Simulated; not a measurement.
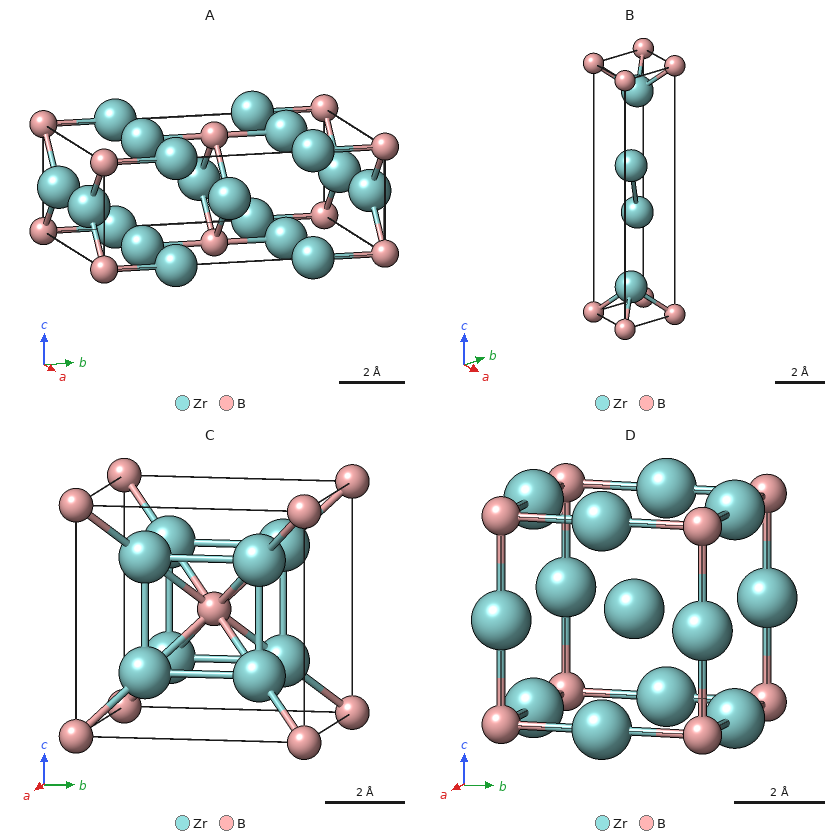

Four structures of Zr4B, each relaxed to rest (conventional cells in solid outline, small ones repeated, each panel with its own scale). Method: DFT PBE, scalar-relativistic, plane waves, PAW, without spin polarisation.

**Give the type and space group of each panel.**

A: 10 atoms a cell on a base-centred orthorhombic lattice, Cmmm; B: 5 atoms a cell on a primitive hexagonal lattice, P-3m1; C: 10 atoms a cell on a body-centred cubic lattice, Im-3m; D: 5 atoms a cell on a primitive cubic lattice, Pm-3m.

**Which of these is lowest in energy, and how far above it do the others lie?**

B, then A (+18 meV/atom), D (+107 meV/atom) and C (+448 meV/atom), energies at zero smearing.

**Collect the results in a table.**

| panel | structure | E − E(lowest) (meV/atom) | volume (Å³/atom) | gap (eV) |
| --- | --- | --- | --- | --- |
| B | P-3m1 | 0 | 20.6 | metal |
| A | Cmmm | 18 | 20.6 | metal |
| D | Pm-3m | 107 | 20.8 | metal |
| C | Im-3m | 448 | 20.6 | metal |

Some of these may be structure types tried for this composition rather than known phases, and the most stable form need not be among them. Gaps are taken on the k-mesh, the band path or extra points of each run.

Wall time of the runs with 5 atoms in the input: PBE cell relaxation (3 runs), 19 s to 6.9 min each; PBE single point, 92 s. They ran on one thread of Intel Xeon Platinum 8259CL (Skylake/Cascade Lake). The times give a sense of scale, and aren't a controlled comparison. The hosts were shared with other jobs. The program was a development build.
